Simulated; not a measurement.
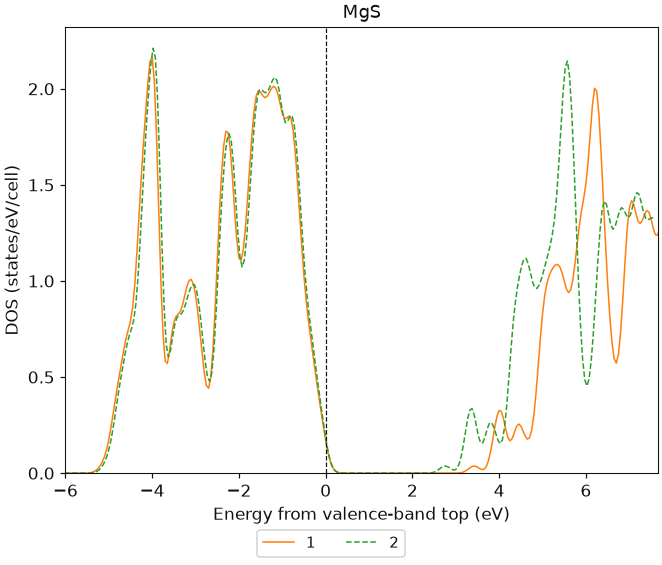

Total densities of states of MgS, space group R-3m, 2 atoms in the cell, rocksalt type, epitaxial (111) strain −1.5%, by two methods on the same cell. The curves are built from the levels of the k mesh with Gaussians 0.3 eV wide, which also blur the band edges. Each is counted from its own valence-band top.

Which curve is which? The methods: r2SCAN, PBE.

1 is r2SCAN; 2 is PBE. r2SCAN gives a gap of 3.42 eV and PBE gives a gap of 2.75 eV.

Settings. r2SCAN: DFT, r2SCAN, plane waves, PAW, no spin polarisation, 8×8×8 k mesh, 500 eV cutoff. PBE: DFT, PBE, plane waves, PAW, no spin polarisation, 8×8×8 k mesh, 420 eV cutoff, Fermi-Dirac smearing of 0.02 eV.

Wall-clock times with 2 atoms in the input: PBE single point, 0.71 s; r2SCAN single point, 1.5 s. They ran on 4 threads (processor not recorded). Each time covers all that its run computed. The program was a development build.
